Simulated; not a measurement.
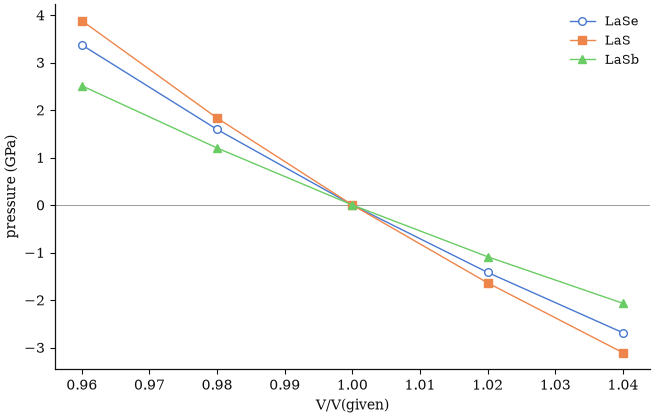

Figure. Pressure against V/V(given), with one curve for each compound, for LaS, LaSb and LaSe (all in space group Fm-3m (No. 225)).

Settings that differ: LaSe: k mesh 6×6×6; LaS: k mesh 8×8×8; LaSb: k mesh 6×6×6; V(given) differs: LaSe 27.44 Å³/atom, LaS 24.63 Å³/atom, LaSb 33.86 Å³/atom.

For LaSe, the pressure falls from 3.37 GPa at V/V(given) 0.96 to −2.69 GPa at 1.04, and changes sign near 1.00. For LaS, the pressure falls from 3.88 GPa at V/V(given) 0.96 to −3.11 GPa at 1.04, and changes sign near 1.00. For LaSb, the pressure falls from 2.51 GPa at V/V(given) 0.96 to −2.07 GPa at 1.04, and changes sign near 1.00.

Method: plane-wave density functional theory, PAW datasets, Gaussian smearing 0.05 eV: equation of state, the given zero-pressure cell scaled in volume with shape and atoms relaxed (as far as symmetry leaves them free). Level: PBE with D3(BJ), no spin polarisation.

- exact exchange fraction: 0
- fraction rule: fixed
- exchange screening: 0 1/Å
- wave cutoff: 420 eV

Keep in mind: no spin-orbit coupling, which matters for these elements.

Input of one of the runs behind the figure:
```
crystal:
  lattice:
    - [0.0, 2.9094794322, 2.9094794322]
    - [2.9094794322, 0.0, 2.9094794322]
    - [2.9094794322, 2.9094794322, 0.0]
  atoms:
    - { symbol: La, position: [0.5, 0.5, 0.5] }
    - { symbol: S, position: [0.0, 0.0, 0.0] }
basis:
  ecutwfc: 420
  ecutrho_ratio: 4
kpoints:
  mp_grid: { grid: [8, 8, 8] }
hamiltonian:
  xc: pbe
  dispersion: d3bj
scf:
  occupations: { method: gaussian, width: 0.05 }
output:
  forces: true
  stress: true
  eigenvalues: true
```

Command:
```bash
dft run input.yaml --threads 4 --pin off --max-ram 6144MiB --backend cpu --events-out ev --progress --plain --runs-dir out
```

Timing: 15 of the runs behind this (inputs of 2 atoms) took 0.36 to 0.65 s of wall time each (median 0.4 s), on 4 threads of Arm Neoverse V2 or Intel Xeon Platinum 8488C (Sapphire Rapids). The hosts were shared, and the program was a development build.
